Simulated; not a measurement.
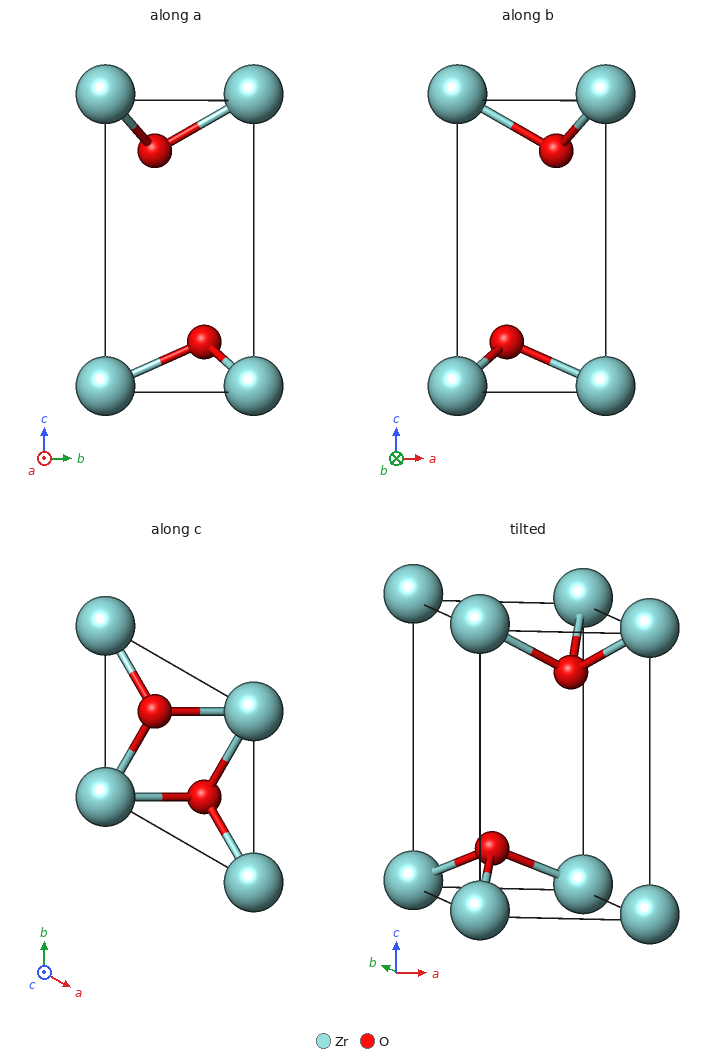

The crystal in a ball-and-stick representation, seen along the a axis, along the b axis, along the c axis and slightly off an axis. The conventional unit cell is drawn as a box.

Lattice parameters: a = 3.2764 Å, b = 3.2764 Å, c = 5.5901 Å, α = 90.000°, β = 90.000°, γ = 120.000°.

### Reconstruct the structure as a CIF with its space group and independent sites, with free fractional coordinates to two decimals.

```cif
data_structure
_symmetry_space_group_name_H-M 'P 3 m 1'
_symmetry_Int_Tables_number 156
_cell_length_a 3.2764
_cell_length_b 3.2764
_cell_length_c 5.5901
_cell_angle_alpha 90.000
_cell_angle_beta 90.000
_cell_angle_gamma 120.000
_cell_volume 51.97
loop_
_atom_site_label
_atom_site_type_symbol
_atom_site_symmetry_multiplicity
_atom_site_Wyckoff_symbol
_atom_site_fract_x
_atom_site_fract_y
_atom_site_fract_z
_atom_site_occupancy
Zr1 Zr 1 a 0.00 0.00 0.02 1
O1 O 1 b 0.3333 0.6667 0.17 1
O2 O 1 c 0.6667 0.3333 0.83 1
```

Starting structure: a structure type filled with these elements by a generator (whether the compound takes this form wasn't checked). The cell was then strained or its atoms displaced on purpose. It was the input of a calculation with the program.

At this level of theory the cell isn't at rest (force components up to 2.3 eV/Å), so its distances can differ from those at equilibrium, the more so the softer the solid.

The PBE single point behind this (3 atoms in its input) needed 4.5 s of wall time on 2 threads of Arm Neoverse V1, with a peak memory of 0.38 GiB. Command: `dft run input.yaml --threads 2 --pin off --max-ram 2662MiB --backend cpu --events-out ev --progress --plain --runs-dir out`. The host was shared, so the time is rough. The program was a development build.
